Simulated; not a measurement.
# Two runs on Cd4Te3Se

System: Cd4Te3Se (8 atoms in the cell).
Method of run A: DFT PBE, scalar-relativistic, plane waves, PAW, no spin polarisation.

The structure was made by a generator, so it may or may not be a known phase. Text and figures count atoms from 1; the logs count them from 0 in places.

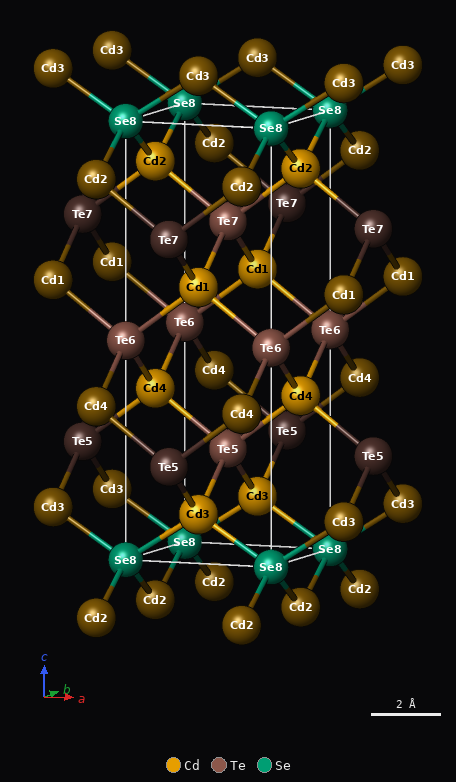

Fig. 1: The structure (ball-and-stick view of the cell of the calculation, seen slightly off an axis; neighbours outside the cell are drawn fainter; atoms are numbered from 1 in the order of the input).

Input, run A:
```yaml
crystal:
  lattice:
    - [4.6110130764, 0.0, 0.0]
    - [0.0, 4.6110130764, 0.0]
    - [0.0, 0.0, 12.9924062551]
  atoms:
    - { symbol: Cd, position: [0.5, 0.0, 0.6297341644] }
    - { symbol: Cd, position: [0.0, 0.5, 0.8881623941] }
    - { symbol: Cd, position: [0.5, 0.0, 0.1118376059] }
    - { symbol: Cd, position: [0.0, 0.5, 0.3702658356] }
    - { symbol: Te, position: [0.5, 0.5, 0.240915223] }
    - { symbol: Te, position: [0.0, 0.0, 0.5] }
    - { symbol: Te, position: [0.5, 0.5, 0.759084777] }
    - { symbol: Se, position: [0.0, 0.0, 0.0] }
basis:
  ecutwfc: 420
kpoints:
  mp_grid: { grid: [8, 8, 4] }
  band_path:
    path:
      - [[0.0, 0.0, 0.0], [0.0, 0.5, 0.0], [0.5, 0.5, 0.0], [0.0, 0.0, 0.0], [0.0, 0.0, 0.5], [0.0, 0.5, 0.5], [0.5, 0.5, 0.5], [0.0, 0.0, 0.5]]
      - [[0.0, 0.5, 0.0], [0.0, 0.5, 0.5]]
      - [[0.5, 0.5, 0.0], [0.5, 0.5, 0.5]]
    npoints: 14
hamiltonian:
  xc: pbe
scf:
  occupations: { method: gaussian, width: 0.02 }
  n_extra_bands: 20
output:
  forces: true
  stress: true
  eigenvalues: true
  populations: true
  dos: { projected: true, de: 0.02, nscf_kmesh: { grid: [12, 12, 6] } }
  bader: true
```

Launched with:
```bash
dft run input.yaml --threads 1 --pin off --max-ram 2560MiB --backend cpu --events-out ev --progress --plain --runs-dir out
```

Hardware: 1 thread of Intel Xeon (Sapphire Rapids), 32 GiB of memory available, shared host.

Output, shortened to warnings, some set-up lines, iterations and results (run A):
```
Basis set: ecut = 420 eV, 5419 PW (Γ), exchange–correlation on 64×64×180 points (8 copies of the dense FFT grid, shifted against one another)
Symmetry: 8 space group operations
k-points: 45 of 256 (time reversal used)
Initial density: superposition of atomic densities (neutral atoms: chi_scale 0, normalization atom), corrected by the library's trained network
[...]
SCF iter   1: F=—  HF=-59430.746023 eV  |F-HF|=—  |Δ(HF+E_count)|=         —  Δρ=1.37e-3  dr2=1.33e-2  ethr=1.77e-3  ⟨swp⟩=6.8  Hψ=16185  notcnv=0  defer=227
SCF iter   2: F=—  HF=-59430.744547 eV  |F-HF|=—  |Δ(HF+E_count)|=   1.48e-3  Δρ=7.28e-4  dr2=3.31e-3  ethr=9.22e-6  ⟨swp⟩=2.0  Hψ=6652  notcnv=0  defer=640
SCF iter   3: F=—  HF=-59430.744453 eV  |F-HF|=—  |Δ(HF+E_count)|=   9.43e-5  Δρ=2.63e-4  dr2=2.60e-4  ethr=2.30e-6  ⟨swp⟩=2.0  Hψ=5329  notcnv=0  defer=640
SCF iter   4: F=—  HF=-59430.744539 eV  |F-HF|=—  |Δ(HF+E_count)|=   8.63e-5  Δρ=1.08e-4  dr2=5.61e-5  ethr=1.81e-7  ⟨swp⟩=2.0  Hψ=5120  notcnv=0  defer=640
SCF iter   5: F=—  HF=-59430.744654 eV  |F-HF|=—  |Δ(HF+E_count)|=   1.15e-4  Δρ=3.96e-5  dr2=1.03e-5  ethr=3.89e-8  ⟨swp⟩=2.0  Hψ=5120  notcnv=0  defer=640
SCF iter   6: F=—  HF=-59430.744662 eV  |F-HF|=—  |Δ(HF+E_count)|=   7.65e-6  Δρ=1.74e-5  dr2=1.30e-6  ethr=7.13e-9  ⟨swp⟩=2.0  Hψ=5120  notcnv=0  defer=640
SCF iter   7: F=—  HF=-59430.744663 eV  |F-HF|=—  |Δ(HF+E_count)|=   1.19e-6  Δρ=6.75e-6  dr2=1.48e-7  ethr=9.02e-10  ⟨swp⟩=2.0  Hψ=6254  notcnv=0  defer=640
SCF iter   8: F=-59430.744663 eV  HF=-59430.744663 eV  |F-HF|=2.11e-8  |Δ(HF+E_count)|=   2.53e-7  Δρ=1.83e-6  dr2=1.18e-8  ethr=6.94e-11  ⟨swp⟩=12.4  Hψ=21234  notcnv=0
SCF 1 converged in 8 iterations: F = -59430.744663 eV  dr2 = 1.18e-8
NSCF: frozen V_eff on 129 k-points
NSCF: frozen V_eff on 112 k-points
SCF converged after 8 iterations
Free energy (F): -59430.744663 eV
Harris-Foulkes:  -59430.744663 eV  (|F-HF|=2.11e-8)
Internal energy: -59430.744663 eV  (E = F + TS)
E sigma→0 (E₀):  -59430.744663 eV
Fermi energy:    6.925964 eV
--- Per-component energies (eV) ---
  E_band       = -3357.411771
  E_kinetic    = 2676.290456
  E_local      = -23323.682360  (includes V_loc(G=0)·N_el)
  E_nonlocal   = -1392.231180
  E_hartree    = 11530.444674
  E_xc         = -1181.826388
  E_vxc        = -1294.074634  (∫ρ·V_xc dr)
  E_paw        = -32233.144993  (= ΣΔE_a)
  E_vpaw       = -3084.605756  (= ΣTr[D̂ρ^β])
  E_aug_tail   = -0.001096  (compensation charges beyond the density's cutoff)
  E_ewald      = -15506.593777
  E_smearing   = -0.000000  (= −TS)
  E_closure    = 0.000000  (closes the sum)
  Σ components = -59430.744663   (vs F -59430.744663, Δ=0.00e0)
--- Forces (eV/Å), atoms counted from 1 ---
  atom   1  Cd    -0.00000000     0.00000000    -0.00005188
  atom   2  Cd    -0.00000000     0.00000000    -0.00003664
  atom   3  Cd    -0.00000000     0.00000000     0.00003664
  atom   4  Cd     0.00000000     0.00000000     0.00005188
  atom   5  Te     0.00000000     0.00000000    -0.00015940
  atom   6  Te     0.00000000     0.00000000     0.00000000
  atom   7  Te     0.00000000     0.00000000     0.00015940
  atom   8  Se     0.00000000     0.00000000     0.00000000
  max |Σ_I F_I| component: 2.22e-18 eV/Å
--- Stress (GPa, compression-positive) ---
       -0.002313       0.000000       0.000000
        0.000000      -0.002313       0.000000
        0.000000       0.000000      -0.000623
  P = ⅓ Tr σ = -0.0017 GPa (-0.017 kbar)
--- Löwdin populations: 8 sites ---
  site symbol       q [e]
     0     Cd     18.8734
     1     Cd     18.8401
     2     Cd     18.8401
     3     Cd     18.8734
     4     Te     16.9135
     5     Te     16.9142
     6     Te     16.9135
     7     Se     17.0176
  spilling = 0.005654 (of n_electrons = 144.000000)
--- Bader charges: 8 sites ---
  site symbol  charge [e]  shift [e]
     0     Cd      0.5240     0.0006
     1     Cd      0.6250     0.0010
     2     Cd      0.6250     0.0010
     3     Cd      0.5240     0.0006
     4     Te     -0.5225     0.0006
     5     Te     -0.5222     0.0006
     6     Te     -0.5225     0.0006
     7     Se     -0.7308     0.0014
  estimated error of the sums over rays = 3.1e-4 e
```

The input of run B differs as follows (lines with − go, lines with + come):
```diff
-  xc: pbe
+  xc: lda
+  write_density: true
+  write_potential: true
+  elf: true
+  volumetric_format: npy
```

What does this change do to the results?

The total energies belong to different methods, so their difference says nothing on which is more stable or more accurate. The gap on the mesh goes from 0.48 to 0.23 eV. The pressure goes from 0.00 to −3.71 GPa. The largest force goes from 0.000 to 0.023 eV/Å. The functional changes from PBE to LDA. Along LDA, PBEsol, PBE and RPBE the binding weakens and the preferred volume grows, so the same cell is under more pressure with the later ones. The number of SCF iterations is the same.

Output, shortened to warnings, some set-up lines, iterations and results (run B):
```
Basis set: ecut = 420 eV, 5419 PW (Γ)
Symmetry: 8 space group operations
k-points: 45 of 256 (time reversal used)
Initial density: superposition of atomic densities (neutral atoms: chi_scale 0, normalization atom), corrected by the library's trained network
[...]
SCF iter   1: F=—  HF=-58339.312680 eV  |F-HF|=—  |Δ(HF+E_count)|=         —  Δρ=6.57e-3  dr2=9.86e-2  ethr=1.77e-3  ⟨swp⟩=6.6  Hψ=15962  notcnv=0  defer=236
SCF iter   2: F=—  HF=-58339.283306 eV  |F-HF|=—  |Δ(HF+E_count)|=   2.94e-2  Δρ=2.61e-3  dr2=1.70e-2  ethr=6.85e-5  ⟨swp⟩=2.0  Hψ=6481  notcnv=0  defer=638
SCF iter   3: F=—  HF=-58339.279959 eV  |F-HF|=—  |Δ(HF+E_count)|=   3.35e-3  Δρ=8.38e-4  dr2=1.79e-3  ethr=1.18e-5  ⟨swp⟩=2.0  Hψ=5313  notcnv=0  defer=638
SCF iter   4: F=—  HF=-58339.279931 eV  |F-HF|=—  |Δ(HF+E_count)|=   2.74e-5  Δρ=1.97e-4  dr2=1.79e-4  ethr=1.24e-6  ⟨swp⟩=2.0  Hψ=3935  notcnv=0  defer=638
SCF iter   5: F=—  HF=-58339.279968 eV  |F-HF|=—  |Δ(HF+E_count)|=   3.62e-5  Δρ=7.99e-5  dr2=3.05e-5  ethr=1.24e-7  ⟨swp⟩=2.0  Hψ=6022  notcnv=0  defer=638
SCF iter   6: F=—  HF=-58339.280107 eV  |F-HF|=—  |Δ(HF+E_count)|=   1.40e-4  Δρ=3.50e-5  dr2=6.78e-6  ethr=2.12e-8  ⟨swp⟩=2.0  Hψ=6022  notcnv=0  defer=638
SCF iter   7: F=—  HF=-58339.280108 eV  |F-HF|=—  |Δ(HF+E_count)|=   5.27e-7  Δρ=8.18e-6  dr2=2.50e-7  ethr=4.71e-9  ⟨swp⟩=2.0  Hψ=6022  notcnv=0  defer=638
SCF iter   8: F=-58339.280108 eV  HF=-58339.280108 eV  |F-HF|=2.02e-9  |Δ(HF+E_count)|=   1.62e-7  Δρ=2.19e-6  dr2=2.04e-8  ethr=6.94e-11  ⟨swp⟩=16.3  Hψ=32582  notcnv=0
SCF 1 converged in 8 iterations: F = -58339.280108 eV  dr2 = 2.04e-8
NSCF: frozen V_eff on 129 k-points
NSCF: frozen V_eff on 112 k-points
SCF converged after 8 iterations
Free energy (F): -58339.280108 eV
Harris-Foulkes:  -58339.280108 eV  (|F-HF|=2.02e-9)
Internal energy: -58339.280108 eV  (E = F + TS)
E sigma→0 (E₀):  -58339.280108 eV
Fermi energy:    6.476362 eV
--- Per-component energies (eV) ---
  E_band       = -3400.654956
  E_kinetic    = 2679.624090
  E_local      = -23373.094928  (includes V_loc(G=0)·N_el)
  E_nonlocal   = -1339.538898
  E_hartree    = 11514.478924
  E_xc         = -1172.816373
  E_vxc        = -1293.025761  (∫ρ·V_xc dr)
  E_paw        = -31148.657610  (= ΣΔE_a)
  E_vpaw       = -3103.580872  (= ΣTr[D̂ρ^β])
  E_aug_tail   = -0.001158  (compensation charges beyond the density's cutoff)
  E_ewald      = -15506.593777
  E_core_change = 7.319621  (= ΣΔE_core)
  E_smearing   = -0.000000  (= −TS)
  E_closure    = 0.000000  (closes the sum)
  Σ components = -58339.280108   (vs F -58339.280108, Δ=0.00e0)
--- Forces (eV/Å), atoms counted from 1 ---
  atom   1  Cd    -0.00000000     0.00000000     0.00203373
  atom   2  Cd     0.00000000     0.00000000    -0.02258762
  atom   3  Cd    -0.00000000     0.00000000     0.02258762
  atom   4  Cd     0.00000000     0.00000000    -0.00203373
  atom   5  Te     0.00000000     0.00000000    -0.00338180
  atom   6  Te     0.00000000     0.00000000     0.00000000
  atom   7  Te     0.00000000     0.00000000     0.00338180
  atom   8  Se     0.00000000     0.00000000     0.00000000
  max |Σ_I F_I| component: 1.52e-18 eV/Å
--- Stress (GPa, compression-positive) ---
       -3.719668       0.000000      -0.000000
        0.000000      -3.719668       0.000000
        0.000000       0.000000      -3.704131
  P = ⅓ Tr σ = -3.7145 GPa (-37.145 kbar)
--- Löwdin populations: 8 sites ---
  site symbol       q [e]
     0     Cd     18.8970
     1     Cd     18.8658
     2     Cd     18.8658
     3     Cd     18.8970
     4     Te     16.8815
     5     Te     16.8827
     6     Te     16.8815
     7     Se     16.9822
  spilling = 0.005877 (of n_electrons = 144.000000)
--- Bader charges: 8 sites ---
  site symbol  charge [e]  shift [e]
     0     Cd      0.4472     0.0004
     1     Cd      0.5487     0.0008
     2     Cd      0.5487     0.0008
     3     Cd      0.4472     0.0004
     4     Te     -0.4444     0.0004
     5     Te     -0.4452     0.0004
     6     Te     -0.4444     0.0004
     7     Se     -0.6579     0.0011
  estimated error of the sums over rays = 2.4e-4 e
```

The two runs side by side:

```tsv
quantity	run A	run B
outcome	converged	converged
free energy per atom (eV)	−7428.8431	−7292.4100
gap on the mesh (eV)	0.48	0.23
pressure (GPa)	0.00	−3.71
largest force (eV/Å)	0.000	0.023
SCF iterations	8	8
irreducible k-points	45	45
plane waves at Γ	5419	5419
wall time (shared host)	6.9 min	6.7 min
```

For run A: Spin-orbit coupling is left out, which matters for Te.
